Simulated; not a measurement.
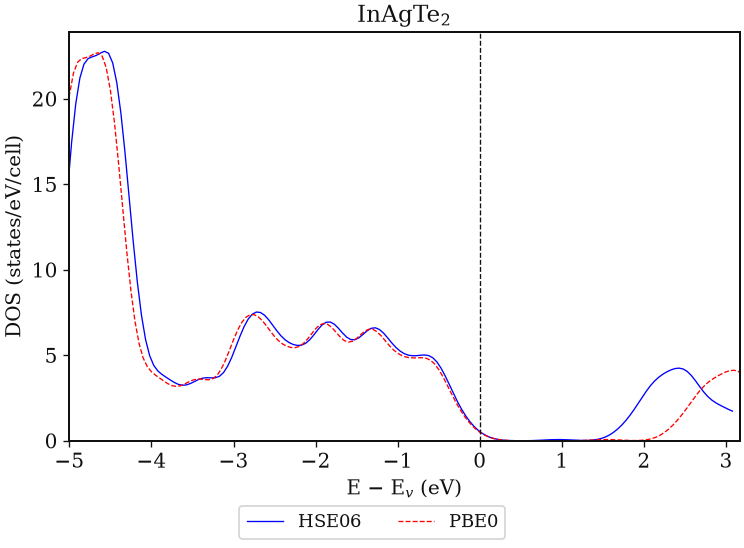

Total densities of states of InAgTe₂, space group I-42d (No. 122), 8 atoms in the cell, by two methods on the same cell. The curves are built from the levels of the k mesh with Gaussians 0.4 eV wide, which also blur the band edges. Each is counted from its own valence-band top.

What changes from one method to the other?

Answer. HSE06 gives a gap of 0.96 eV and PBE0 gives a gap of 1.53 eV.

Settings. HSE06: DFT, HSE06, plane waves, PAW, no spin polarisation, 4×4×4 k mesh, 420 eV cutoff. PBE0: DFT, PBE0, plane waves, PAW, no spin polarisation, 4×4×4 k mesh, 420 eV cutoff.

Spin-orbit coupling is left out, which matters for Te.

Time and hardware: of two timed runs behind this (inputs of 8 atoms), the shorter needed 7.1 min of wall time and the longer 7.2 min, on 4 threads of Arm Neoverse V2. The hosts were shared with other jobs. The program was a development build.
